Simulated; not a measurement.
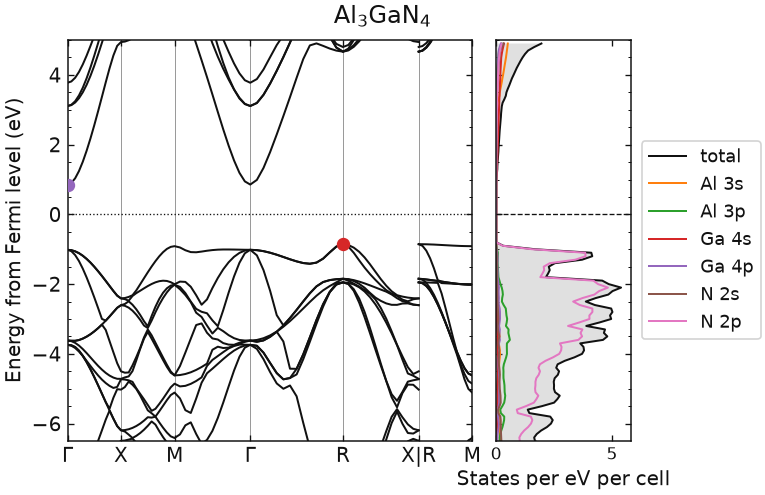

What does this figure show?

Band structure and density of states of Al$_{3}$GaN$_{4}$, space group Pm-3m (No. 221), 8 atoms in the cell. Level of theory: DFT PBE, scalar-relativistic, plane waves, PAW, no spin polarisation, 8×8×8 k mesh, 420 eV cutoff. Energies are counted from the Fermi level. The partial curves are projected on Löwdin-orthogonalised atomic shells.

The bands leave a gap. The gap along this path is 1.71 eV and indirect, from the valence-band top at R to the conduction-band bottom at Γ; the smallest direct gap is 1.87 eV, at Γ. Two bands meet at the valence-band top at R: it is doubly degenerate (spin aside). The direct gaps are 5.52 eV at R and 1.87 eV at Γ. By projected weight, the top eV of the valence band is N 2p almost alone.

The structure is an invented one, so it need not be a known or stable phase.

Run time: the PBE single point behind this (8 atoms in its input) took 3.2 min on one thread of Intel Xeon at 2.5 GHz (Skylake/Cascade Lake), with a peak memory of 0.44 GiB. The host was shared, and the program was a development build.
